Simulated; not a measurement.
System: cubic perovskite-type ZrPbO₃, space group Pm-3m (No. 221), 5 atoms in the cell, relaxed with r2SCAN.

```xyz
5
Lattice="4.1595 0.0000 0.0000 0.0000 4.1595 0.0000 0.0000 0.0000 4.1595" Properties=species:S:1:pos:R:3 pbc="T T T"
Pb    0.0000    0.0000    0.0000
Zr    2.0798    2.0798    2.0798
O     2.0798    2.0798    0.0000
O     2.0798    0.0000    2.0798
O     0.0000    2.0798    2.0798
```

Level of theory: PBE, built-in PAW set, no spin polarisation, no spin-orbit coupling, 6×6×6 k mesh, 420 eV cutoff, Fermi-Dirac smearing of 0.02 eV.

What will the density of states look like?

There is a gap; over the k points computed it is 2.39 eV. Within the window shown, the tallest peak of the filled states lies 0.8 eV under the valence-band top, at about 6.6 states per eV and cell.

Spin-orbit coupling is left out, which matters for Pb. The cell is at 3 GPa in this functional. ZrPbO3 is cubic only at high temperature; at room temperature it is distorted.

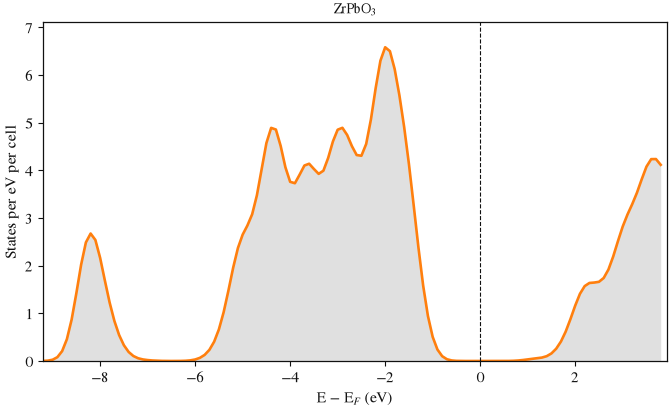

Density of states. Energies are counted from the Fermi level. The DOS curve is built from the levels of the k mesh with Gaussians 0.55 eV wide, which also blur the band edges; ripples of that width can come from the mesh.

Cost: the PBE band structure behind this (5 atoms in its input) took 0.8 s on 4 threads of Intel Xeon 6975P-C (Granite Rapids). Command: `dft run input.yaml --threads 4 --pin off --max-ram 7372MiB --backend cpu --events-out ev --progress --plain --runs-dir out`. The host was shared, so the time is rough. The program was a development build.
